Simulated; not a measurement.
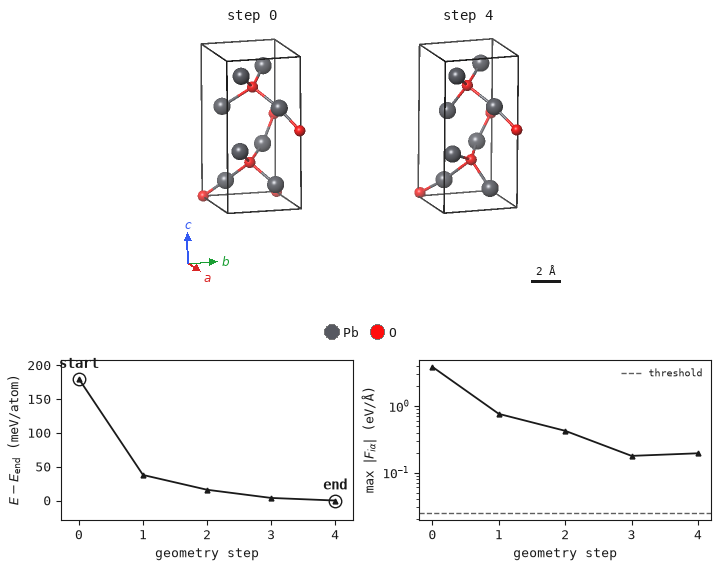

First and last geometry of a relaxation of crystalline Pb2O (a generated structure, set up in P1) (coarse preliminary run), with the history of the run. The picture is a ball-and-stick view of the cell of the calculation, reduced to other axes, seen slightly off an axis. Lengths and directions refer to the drawn axes.

Computed with DFT PBE, scalar-relativistic, plane waves, PAW.

Input file:
```yaml
crystal:
  lattice:
    - [-5.4637916785, 0.0645147813, 0.0598991458]
    - [0.0598991458, 0.0521186712, -5.4583876379]
    - [0.1290295627, -10.8753478263, 0.1042373424]
  atoms:
    - { symbol: Pb, position: [0.7599882803, 0.7736313203, 0.8784282562] }
    - { symbol: Pb, position: [0.8003012222, 0.7748005144, 0.390388831] }
    - { symbol: Pb, position: [0.2547327844, 0.7612792996, 0.6491954712] }
    - { symbol: Pb, position: [0.2519351157, 0.730414793, 0.1348962362] }
    - { symbol: Pb, position: [0.757945971, 0.2025279419, 0.623672577] }
    - { symbol: Pb, position: [0.7137307839, 0.2663568083, 0.1373853991] }
    - { symbol: Pb, position: [0.2518714556, 0.2702423503, 0.8639949442] }
    - { symbol: Pb, position: [0.2160972772, 0.213288051, 0.3557718817] }
    - { symbol: O, position: [0.9969046486, 0.9661173955, 0.9959892171] }
    - { symbol: O, position: [1.0129626177, 0.9969226859, 0.4861022597] }
    - { symbol: O, position: [0.5191627865, 0.5065529101, 0.737356634] }
    - { symbol: O, position: [0.464367057, 0.5378659298, 0.2468182926] }
basis:
  ecutwfc: 420
kpoints:
  mp_grid: { grid: [4, 4, 2] }
hamiltonian:
  xc: pbe
scf:
  occupations: { method: gaussian, width: 0.2 }
  lower_state_search: "off"
output:
  forces: true
  stress: true
  eigenvalues: true
relax:
  adjacent_minimum: "off"
  f_tol: 0.025
  max_steps: 60
  cell: { stress_tol: 0.25 }
```

Launched with:
```bash
dft run input.yaml --threads 1 --pin off --max-ram 2560MiB --backend cpu --events-out ev --progress --plain --runs-dir out
```

What do the curves and the structures tell?

The run was cut off at its time limit before it had confirmed the relaxation, so the last structure need not be the relaxed one. Pb2 moves most relative to the cell: 0.66 Å along [3 3 −1]. Largest moves by element: Pb 0.66 Å, O 0.43 Å. Cell: a 5.459 → 5.443 Å (−0.3 %), b 5.465 → 5.427 Å (−0.7 %), c 10.877 → 10.833 Å (−0.4 %), α 91.4° → 89.6°, β 91.1° → 90.8°, γ 91.3° → 90.9°. Volume −1.3 %. Near-neighbour distances that change, for instance: Pb2–O10 1.933 → 2.347 Å, Pb6–O9 2.752 → 2.381 Å, Pb4–O12 1.992 → 2.300 Å, Pb2–O12 2.677 → 2.374 Å. Among the angles between lasting bonds that change: O9–Pb7–O11 172.7° → 150.5°, Pb1–O11–Pb5 114.8° → 93.6°, Pb1–O9–Pb7 107.6° → 124.7°. The space group stays P1 (No. 1). Over 4 geometry steps the energy falls by 180 meV per atom. Largest force component: 3.9 eV/Å at the start, 0.2 eV/Å at the end. The pressure goes from 4.59 to −0.38 GPa.

```tsv
step	E − E(0), meV/atom	largest force component, eV/Å	pressure, GPa	volume, Å³/atom
0	0.00	3.8849	4.59	27.019
1	-141.93	0.7637	0.48	27.676
2	-163.80	0.4250	0.69	27.080
3	-175.90	0.1785	0.23	26.815
4	-179.73	0.1952	-0.38	26.658
```

Cost: the PBE cell relaxation behind this (12 atoms in its input) was stopped at its time limit after 9.4 min of wall time on one thread of Arm Neoverse N1, with a peak memory of 0.7 GiB. The host was shared, so the time is rough. The program was a development build.
